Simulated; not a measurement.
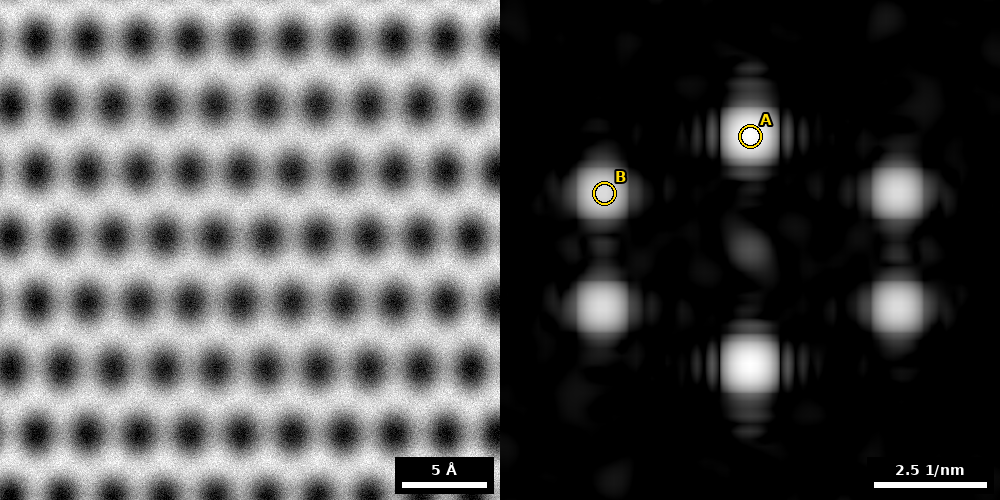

HRTEM-like image of SrTe (P-6m2, No. 187) along [101]. Simulated in the weak-phase-object approximation with neutral-atom potentials: 80 kV, Cs = 0.50 mm, defocus −548 Å (negative is underfocus), defocus spread 40 Å, aperture 0.35 1/Å. Shot noise was added. Structure: the end point of a relaxation at fixed volume with the program, DFT PBEsol, scalar-relativistic, plane waves, PAW; the starting structure was generated, so it need not be a known form of this composition.

The right panel is the modulus of the image's Fourier transform on a logarithmic scale.

a = 4.544 Å, b = 4.544 Å, c = 4.178 Å, α = 90.00°, β = 90.00°, γ = 120.00°

> Index the marked spots and give their plane spacings (the zone axis points at the viewer; indices equivalent by symmetry, or all signs reversed, are as good).

A: (010), d = 3.94 Å; B: (-1 1 1), d = 2.86 Å. A and B enclose 69°, and every spot obeys the zone law hu + kv + lw = 0 for [101].

Time and hardware: the PBEsol fixed-volume relaxation behind this (2 atoms in its input) took 11 s of wall time on 4 threads (processor not recorded). The program was a development build.
